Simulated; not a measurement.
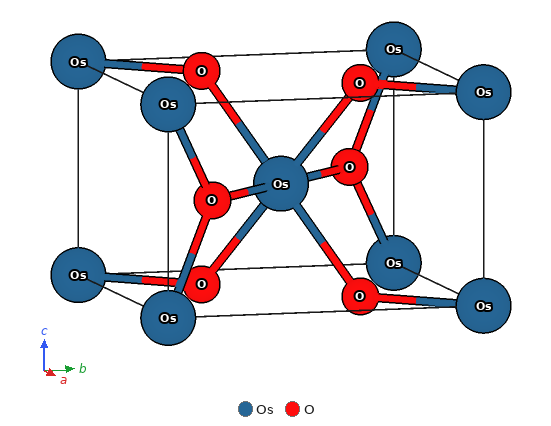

View slightly off an axis, drawn as a ball-and-stick model. The conventional unit cell is outlined; an atom on or near a face, edge or corner is repeated at each equivalent position. Cell: a = 4.56 Å, b = 4.56 Å, c = 3.00 Å, α = 90.00°, β = 90.00°, γ = 90.00°.

The geometry is that of a generated cell, made by putting these elements into a known structure type (the compound may or may not exist in this form), without relaxation. It was the input of a calculation with the program.

### Describe the crystal.

It has the composition OsO2. Space group P4_2/mnm (No. 136), lattice primitive tetragonal. This arrangement goes by the name rutile. Atoms per cell: 6 (2 Os, 4 O). The Os atoms are each bonded to six O in a distorted octahedral arrangement at about 2.0 Å. Each O has three Os at about 2.0 Å. Some metal-metal contacts may not be counted. The bonds build a three-dimensional framework.

Computational set-up: unnamed code, DFT, PAW plane waves, r2SCAN, an energy cutoff of 500 eV, Brillouin-zone sampling on a 4×4×6 mesh, Gaussian smearing of 0.074 eV, collinear spins.

### Which atoms carry magnetic moments in this run, and how do they order?

The state reached is antiferromagnetic. Sizes: Os 0.5 μB; net moment 0.0 μB in the run's cell of 6 atoms.

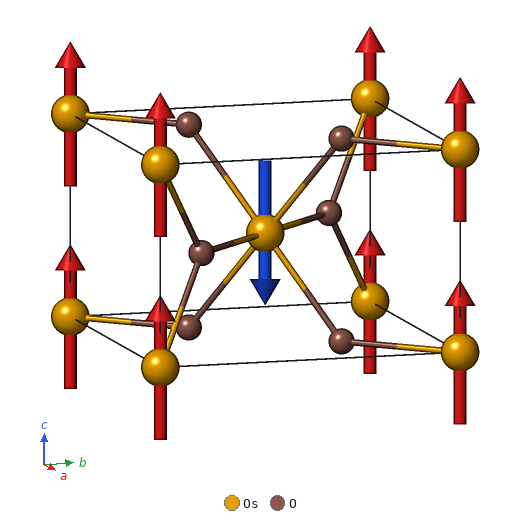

Site moments above 0.25 μB as arrows, small induced ones on non-metal atoms left out (red along the largest or up, blue against, purple across). The run's cell of 6 atoms is drawn.

### What is the band gap, if any?

No gap: in this calculation bands cross the Fermi level.

### What charge does Bader's analysis assign to each element?

Os +2.05 e; O -1.03 e.

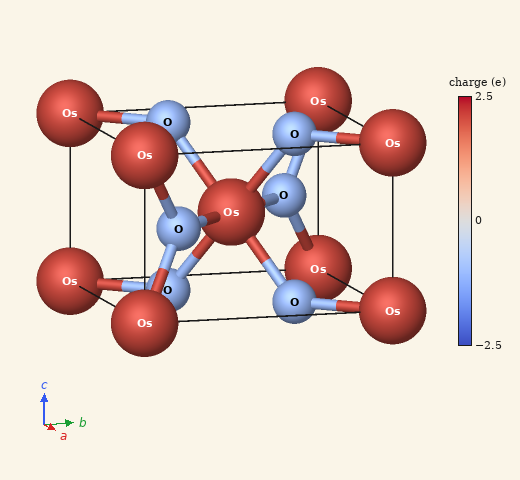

The atoms coloured by those charges. The run's cell of 6 atoms is drawn.

### Has the structure come to rest?

No. The largest force is 0.93 eV/Å, on O. The pressure is 13.3 GPa, so the cell would expand. The stress isn't hydrostatic: its largest component is 25.2 GPa in size.

Time and hardware: the run behind this (6 atoms in its input) needed 65 s on one thread (processor not recorded). The program was a development build.
